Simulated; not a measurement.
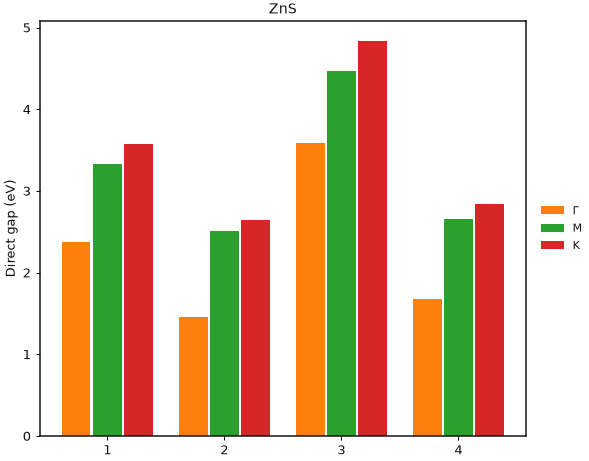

Direct gap at each named k point, by several methods on one cell of NiAs-type ZnS, space group P6_3/mmc (No. 194), 4 atoms in the cell, relaxed with r2SCAN; a = 3.590 Å, c = 5.880 Å (hexagonal axes). All runs are without spin-orbit coupling and carry no moments. The smallest gap is indirect or lies off these points.

Q: Which column is which method? They are PBE, LDA, dielectric-dependent PBE0 and PBE0.

A: 1 is dielectric-dependent PBE0; 2 is LDA; 3 is PBE0; 4 is PBE.

| method | program | Γ (eV) | M (eV) | K (eV) |
| --- | --- | --- | --- | --- |
| LDA | unnamed code | 1.46 | 2.51 | 2.65 |
| PBE | unnamed code | 1.68 | 2.66 | 2.84 |
| dielectric-dependent PBE0 | unnamed code | 2.38 | 3.33 | 3.58 |
| PBE0 | unnamed code | 3.59 | 4.47 | 4.84 |

Q: Does PBE0 open these direct gaps by one amount over PBE?

A: The shifts are +1.91 eV at Γ, +1.81 eV at M and +2.00 eV at K, and at points that aren't plotted +1.87 eV (A), +1.91 eV (L) and +2.07 eV (H): over the named points that both runs hold, a spread of 0.26 eV on a mean of 1.93 eV, so one shift describes them only roughly.

Settings. LDA: built-in PAW set, 12×12×4 k mesh, 420 eV cutoff, fixed occupations. PBE: built-in PAW set, 12×12×4 k mesh, 420 eV cutoff, Fermi-Dirac smearing of 0.02 eV. dielectric-dependent PBE0: built-in PAW set, 6×6×4 k mesh, 420 eV cutoff, fixed occupations. PBE0: built-in PAW set, 6×6×4 k mesh, 420 eV cutoff, fixed occupations.

These are four of the 8 methods that were run on this cell. The usual form of ZnS is wurtzite or zincblende. LDA, dielectric-dependent PBE0 and PBE0: the PAW data sets were made with another functional. LDA, GGA and most meta-GGA functionals understate gaps. dielectric-dependent PBE0 and PBE0: the k mesh is thin for exact exchange. Over all k points computed the smallest gap is 0.13 eV in LDA, 0.38 eV in PBE, 1.02 eV in dielectric-dependent PBE0 and 2.14 eV in PBE0, from the valence top at a point off the named ones to the conduction bottom at K.

Timing: 4 timed runs behind this (inputs of 4 atoms) needed 5.7 s to 5.8 min of wall time each, on 2 threads of Arm Neoverse N1. Among them: LDA single point, 5.7 s; PBE band structure, 7.9 s; PBE0 single point, 2.9 min. Launch command: `dft run input.yaml --threads 2 --pin off --max-ram 2211MiB --backend cpu --events-out ev --progress --plain --runs-dir out`. Each time covers all that its run computed. The hosts were shared, so the times are rough. The program was a development build.
